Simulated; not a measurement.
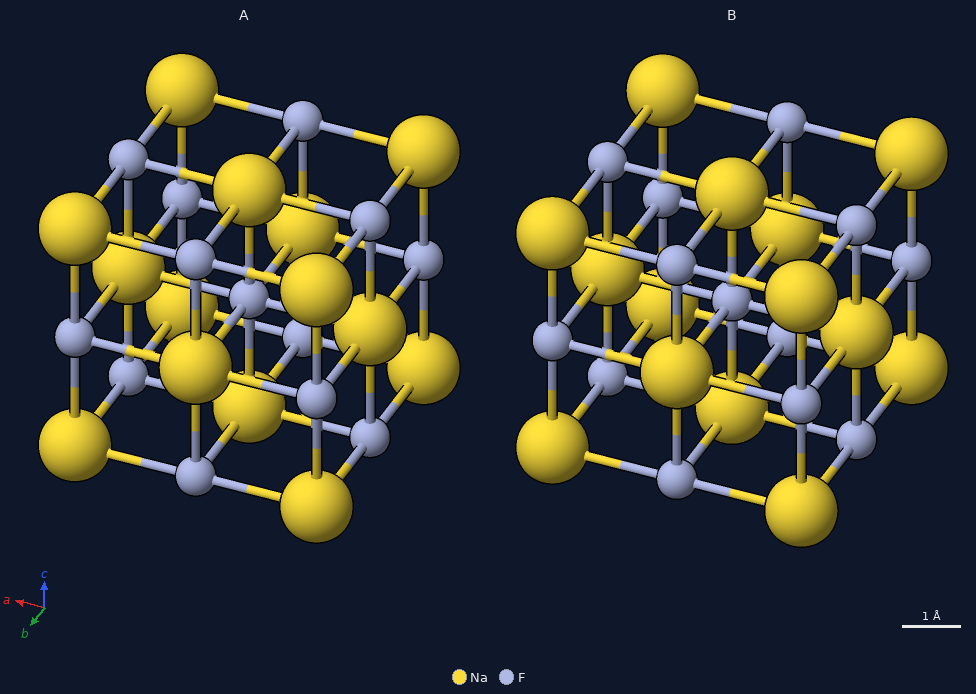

Two geometries of a crystal of NaF (built on the rocksalt type) at its r2SCAN-relaxed geometry: one is the relaxed structure, the other was perturbed away from it. A ball-and-stick model of the conventional cell (4 times the calculation's cell), seen from a free direction. Lengths and directions refer to the drawn axes.

The calculation used DFT, r2SCAN, plane waves, PAW. (plane-wave cutoff 500 eV; k-point mesh 10 × 10 × 10; occupations fixed; no spin polarisation)

Q: Which one is perturbed?

A: Structure B is the perturbed one. The cell is strained by −1.1 % along c and +3.0 % across it (volume +5.0 %). The atoms and the free axis were relaxed with r2SCAN under that strain, and this is a single point on that geometry. The energy rises by 7.9 meV per atom. The pressure goes from 0.0 to −2.1 GPa. The principal stresses (compression positive) are 0.0 GPa along c and −3.2 GPa across it. All forces vanish by symmetry. Among the bonded contacts that change: F–Na 2.297 → 2.273 to 2.366 Å. The space group (tolerance 0.01 Å) goes from Fm-3m (No. 225) to I4/mmm (No. 139).

Time and hardware: of two timed runs behind this (r2SCAN single point; inputs of 2 atoms), the shorter took 2.9 s of wall time and the longer 3.2 s, on 2 threads of Arm Neoverse V1. The hosts were shared, so the times are rough. The program was a development build.
